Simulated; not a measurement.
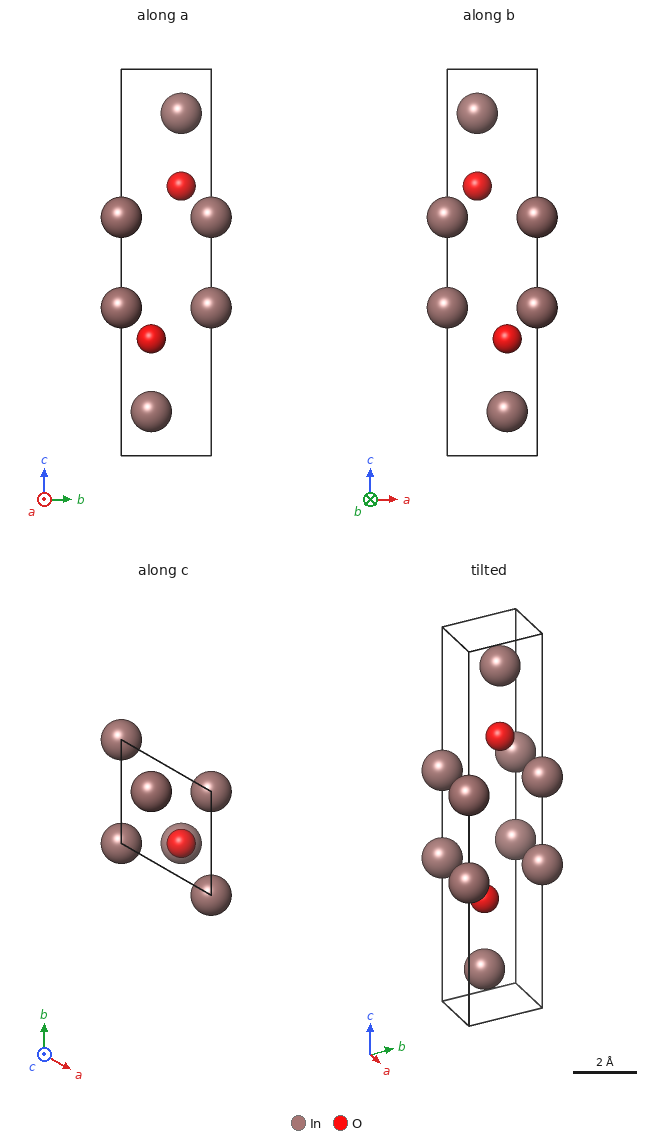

A spheres-only picture of a crystal structure, seen along the a axis, along the b axis, along the c axis and slightly off an axis. Thin lines show the conventional unit cell, with boundary atoms drawn in all their periodic places.

Lattice parameters: a = 3.3082 Å, b = 3.3082 Å, c = 12.3300 Å, α = 90.000°, β = 90.000°, γ = 120.000°.

> Convert the drawing into a CIF in P1 with every atom of the cell, with free fractional coordinates to two decimals.

```cif
data_structure
_symmetry_space_group_name_H-M 'P 1'
_symmetry_Int_Tables_number 1
_cell_length_a 3.3082
_cell_length_b 3.3082
_cell_length_c 12.3300
_cell_angle_alpha 90.000
_cell_angle_beta 90.000
_cell_angle_gamma 120.000
_cell_volume 116.86
loop_
_atom_site_label
_atom_site_type_symbol
_atom_site_fract_x
_atom_site_fract_y
_atom_site_fract_z
_atom_site_occupancy
In1 In 0.00 0.00 0.38 1
In2 In 0.00 0.00 0.62 1
In3 In 0.6667 0.3333 0.11 1
In4 In 0.3333 0.6667 0.89 1
O1 O 0.6667 0.3333 0.30 1
O2 O 0.3333 0.6667 0.70 1
```

The cell started as a structure type filled with these elements by a generator (whether the compound takes this form wasn't checked). The geometry was optimised with DFT LDA, scalar-relativistic, plane waves, PAW.

A run of the LDA cell relaxation behind this (6 atoms in its input) took 35 s (wall time) on 2 threads of Intel Xeon 6975P-C (Granite Rapids), with a peak memory of 0.62 GiB. Launch command: `dft run input.yaml --threads 2 --pin off --max-ram 7168MiB --backend cpu --events-out ev --progress --plain --runs-dir out`. The host was shared with other jobs. The program was a development build.
